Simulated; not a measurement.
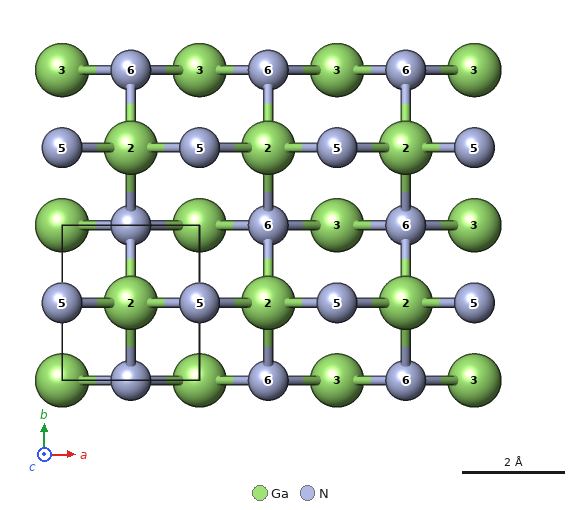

A crystal of GaN (a generated structure, set up in Pmmm) (coarse preliminary run), before the relaxation. Style: ball-and-stick. Shown: the cell of the calculation, repeated 3 × 2 × 1 with one cell outlined, along the c axis.

Method: DFT PBE, scalar-relativistic, plane waves, PAW.

Input file:
```yaml
crystal:
  lattice:
    - [2.70827747, 0.0, 0.0]
    - [0.0, 3.05701873, 0.0]
    - [0.0, 0.0, 7.06328731]
  atoms:
    - { symbol: Ga, position: [0.5, 0.5, 0.17804846] }
    - { symbol: Ga, position: [0.5, 0.5, 0.82195154] }
    - { symbol: Ga, position: [0.0, 0.0, 0.5] }
    - { symbol: "N", position: [0.5, 0.0, 0.32195154] }
    - { symbol: "N", position: [0.0, 0.5, 0.0] }
    - { symbol: "N", position: [0.5, 0.0, 0.67804846] }
basis:
  ecutwfc: 420
kpoints:
  mp_grid: { grid: [6, 6, 4] }
hamiltonian:
  xc: pbe
scf:
  occupations: { method: gaussian, width: 0.1 }
  lower_state_search: "off"
output:
  forces: true
  stress: true
  eigenvalues: true
relax:
  adjacent_minimum: "off"
  f_tol: 0.04
  max_steps: 70
  cell: { stress_tol: 0.4 }
```

Launched with:
```bash
dft run input.yaml --threads 1 --pin off --max-ram 2560MiB --backend cpu --events-out ev --progress --plain --runs-dir out
```

> What does the optimiser find from here?

The largest moves relative to the cell, 0.044 Å, are those of Ga1 and Ga2. Ga2 goes along +c. N stays in place. The drawn cell changes as follows: a 2.708 → 2.994 Å (+10.5 %), b 3.057 → 3.208 Å (+5.0 %), c 7.063 → 7.589 Å (+7.4 %); the volume changes by +24.6 %. Near-neighbour distances that change, for instance: Ga3–N4 1.848 → 2.017 Å, Ga1–N5 1.848 → 1.987 Å, Ga1–N4 1.836 → 1.966 Å, Ga1–Ga2 2.515 → 2.614 Å. Among the angles between lasting bonds that change: Ga1–N5–Ga2 85.8° → 82.2°, Ga1–N5–Ga1 94.2° → 97.8°, N5–Ga2–N5 94.2° → 97.8°. The space group stays Pmmm (No. 47). The energy falls by 403 meV per atom in 5 accepted moves (8 points after the start). The largest force component goes from 0.81 to 0.003 eV/Å. Pressure: 59.33 GPa at the start and 0.20 GPa at the end. The line search rejected the trial step at point 4 of the run, counted from 0. The SCF was repeated twice at an unchanged geometry on a basis and grid sized afresh for the cell, which shifted the energy by 19.7 meV per atom at most. The run took 63 s on 1 thread of Arm Neoverse V1 (shared host), peak memory 0.39 GiB.

Step by step:

| step | E − E(0), meV/atom | largest force component, eV/Å | pressure, GPa | volume, Å³/atom | note |
| --- | --- | --- | --- | --- | --- |
| 0 | 0.00 | 0.8146 | 59.33 | 9.746 |  |
| 1 | -279.13 | 0.3680 | 27.12 | 10.699 |  |
| 2 | -376.03 | 0.2017 | 5.87 | 11.668 |  |
| 3 | -381.32 | 0.1596 | -0.52 | 12.049 |  |
| 4 | -381.04 | 0.0556 | -0.24 | 11.998 | rejected |
| 5 | -382.08 | 0.0024 | 0.00 | 12.012 |  |
| 6 | -401.82 | 0.0130 | 2.03 | 12.012 | same geometry, new basis |
| 7 | -402.35 | 0.0027 | 0.19 | 12.149 |  |
| 8 | -402.77 | 0.0030 | 0.20 | 12.149 | same geometry, new basis |

The structure at the end:

```
CELL_PARAMETERS angstrom
2.99379 0.00000 0.00000
0.00000 3.20847 0.00000
0.00000 0.00000 7.58856
ATOMIC_POSITIONS crystal
Ga 0.50000 0.50000 0.17222
Ga 0.50000 0.50000 0.82778
Ga 0.00000 0.00000 0.50000
N 0.50000 0.00000 0.32189
N 0.00000 0.50000 0.00000
N 0.50000 0.00000 0.67811
```

The end point in the same view:

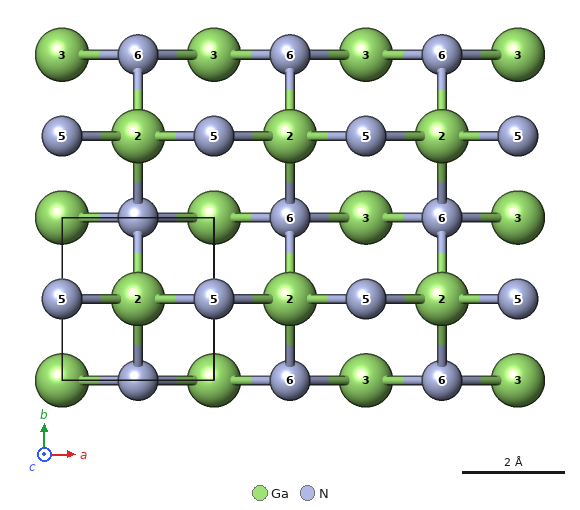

Limits of the set-up: the k-point mesh may be coarse for a cell with partly filled bands.
